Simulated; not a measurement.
## CoO: a failed or faulty run and its cure

System: CoO (Pm-3m, 2 atoms in the cell).
Method of run A: DFT, PBE, plane waves, PAW, Ueff = 4 eV on Co f.

The structure was built on a prototype by a generator; it need not be a known phase. Text and figures count atoms from 1; the logs count them from 0 in places.

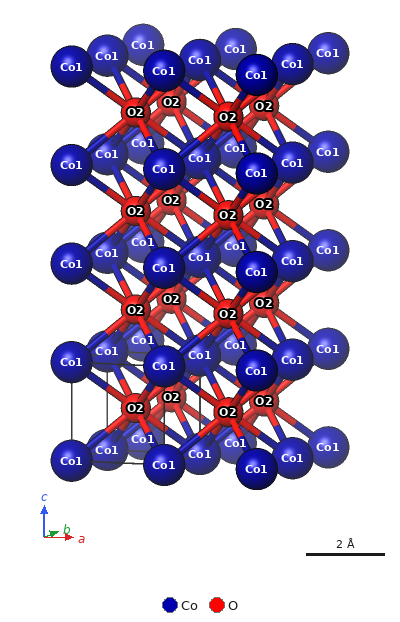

The input geometry (ball-and-stick view of the cell of the calculation, repeated 2 × 2 × 4, seen slightly off an axis; atoms are numbered from 1 in the order of the input). An atom can appear more than once, as a periodic image.

**Input file, run A**
```yaml
crystal:
  lattice:
    - [2.57052631, 0.0, 0.0]
    - [0.0, 2.57052631, 0.0]
    - [0.0, 0.0, 2.57052631]
  atoms:
    - { symbol: Co, position: [0.0, 0.0, 0.0] }
    - { symbol: O, position: [0.5, 0.5, 0.5] }
hamiltonian:
  xc: pbe
  pseudopotentials: { kind: paw }
  hubbard: { sites: [{ species: Co, l: f, u_eff: 4.0 }] }
kpoints:
  mp_grid: { grid: [10, 10, 10] }
scf:
  occupations: { method: fermi_dirac, width: 0.05 }
  max_iter: 60
output:
  forces: true
  stress: true
  eigenvalues: true
```

Launched with:
```bash
dft run input.yaml --threads 2 --pin off --max-ram 5632MiB --backend cpu --events-out ev --progress --plain --runs-dir out
```

Hardware: 2 threads of Intel Xeon (Granite Rapids), 16 GiB of memory available, shared host.

**Output (run A)**
```
Error: inconsistent input (hamiltonian.hubbard.sites[].l, hamiltonian.hubbard.sites[].shell): the file of Co doesn't list 4f, and it can't be added: PBE doesn't bind the shell 4f of the free atom, whose level lies at +1.10 eV. Type an atom or ion with it (hamiltonian.pseudopotentials.projection_atoms), take another file or name another shell
```

**Diagnose this run and give a change of the input that cures it.**

The input was spoiled on purpose: a U on a shell that isn't there (`hamiltonian.hubbard`). The program refused the input: “inconsistent input (hamiltonian.hubbard.sites[].l, hamiltonian.hubbard.sites[].shell): the file of Co doesn't list 4f, and it can't be added: PBE doesn't bind the shell 4f of the free atom, whose level lies at +1.10 eV …”

A run of the same system that converges differs from this input as follows (lines with − go, lines with + come):
```diff
-  hubbard: { sites: [{ species: Co, l: f, u_eff: 4.0 }] }
-  max_iter: 60
```

**Output, shortened to warnings, some set-up lines, iterations and results (run B)**
```
Basis set: ecut = 420 eV, 341 PW (Γ), exchange–correlation on 36×36×36 points (8 copies of the dense FFT grid, shifted against one another)
Symmetry: 48 space group operations
k-points: 56 of 1000
Initial density: superposition of atomic densities (neutral atoms: chi_scale 0, normalization atom), corrected by the library's trained network
[...]
SCF iter   1: F=—  HF=-5690.916719 eV  |F-HF|=—  |Δ(HF+E_count)|=         —  Δρ=1.41e-2  dr2=1.05e-2  ethr=1.77e-3  ⟨swp⟩=4.9  Hψ=3831  notcnv=0
SCF iter   2: F=—  HF=-5690.915837 eV  |F-HF|=—  |Δ(HF+E_count)|=   8.82e-4  Δρ=7.57e-3  dr2=4.83e-3  ethr=4.56e-5  ⟨swp⟩=1.0  Hψ=1346  notcnv=0
SCF iter   3: F=—  HF=-5690.915247 eV  |F-HF|=—  |Δ(HF+E_count)|=   5.89e-4  Δρ=7.74e-4  dr2=1.17e-4  ethr=2.10e-5  ⟨swp⟩=1.0  Hψ=896  notcnv=0
SCF iter   4: F=—  HF=-5690.915240 eV  |F-HF|=—  |Δ(HF+E_count)|=   6.96e-6  Δρ=8.77e-5  dr2=3.97e-7  ethr=5.08e-7  ⟨swp⟩=1.0  Hψ=906  notcnv=0
SCF iter   5: F=—  HF=-5690.915143 eV  |F-HF|=—  |Δ(HF+E_count)|=   9.78e-5  Δρ=3.31e-5  dr2=1.19e-7  ethr=1.73e-9  ⟨swp⟩=2.0  Hψ=1505  notcnv=0
SCF iter   6: F=-5690.915143 eV  HF=-5690.915143 eV  |F-HF|=1.40e-8  |Δ(HF+E_count)|=   1.02e-8  Δρ=1.22e-5  dr2=1.21e-8  ethr=4.35e-10  ⟨swp⟩=4.7  Hψ=3562  notcnv=0
SCF 1 converged in 6 iterations: F = -5690.915143 eV  dr2 = 1.21e-8
SCF converged after 6 iterations
Free energy (F): -5690.915143 eV
Harris-Foulkes:  -5690.915143 eV  (|F-HF|=1.40e-8)
Internal energy: -5690.879874 eV  (E = F + TS)
E sigma→0 (E₀):  -5690.897508 eV
Entropy (-TS):   -0.035269 eV (-17.634 meV/atom)
Fermi energy:    16.059925 eV
--- Per-component energies (eV) ---
  E_band       = -249.324280
  E_kinetic    = 621.575296
  E_local      = -3198.070113  (includes V_loc(G=0)·N_el)
  E_nonlocal   = 513.128896
  E_hartree    = 1319.688633
  E_xc         = -229.918747
  E_vxc        = -295.617867  (∫ρ·V_xc dr)
  E_paw        = -1676.287595  (= ΣΔE_a)
  E_vpaw       = -529.726331  (= ΣTr[D̂ρ^β])
  E_aug_tail   = 0.002468  (compensation charges beyond the density's cutoff)
  E_ewald      = -3040.998713
  E_smearing   = -0.035269  (= −TS)
  E_closure    = 0.000000  (closes the sum)
  Σ components = -5690.915143   (vs F -5690.915143, Δ=0.00e0)
--- Forces (eV/Å), atoms counted from 1 ---
  atom   1  Co    -0.00000000     0.00000000    -0.00000000
  atom   2  O      0.00000000     0.00000000     0.00000000
  max |Σ_I F_I| component: 1.73e-29 eV/Å
--- Stress (GPa, compression-positive) ---
       -3.681783       0.000000       0.000000
       -0.000000      -3.681783       0.000000
        0.000000       0.000000      -3.681783
  P = ⅓ Tr σ = -3.6818 GPa (-36.818 kbar)
```

**The two runs side by side**

| quantity | run A | run B |
| --- | --- | --- |
| outcome | refused | converged |
| free energy per atom (eV) | – | −2845.4576 |
| gap on the mesh (eV) | – | 0.00 |
| pressure (GPa) | – | −3.68 |
| volume per atom (Å³) | – | 8.49 |
| largest force (eV/Å) | – | 0.000 |
| SCF iterations | – | 6 |
| irreducible k-points | – | 56 |
| plane waves at Γ | – | 341 |

Notes on run B: The run has no spin polarisation, so a magnetic state may lie lower.
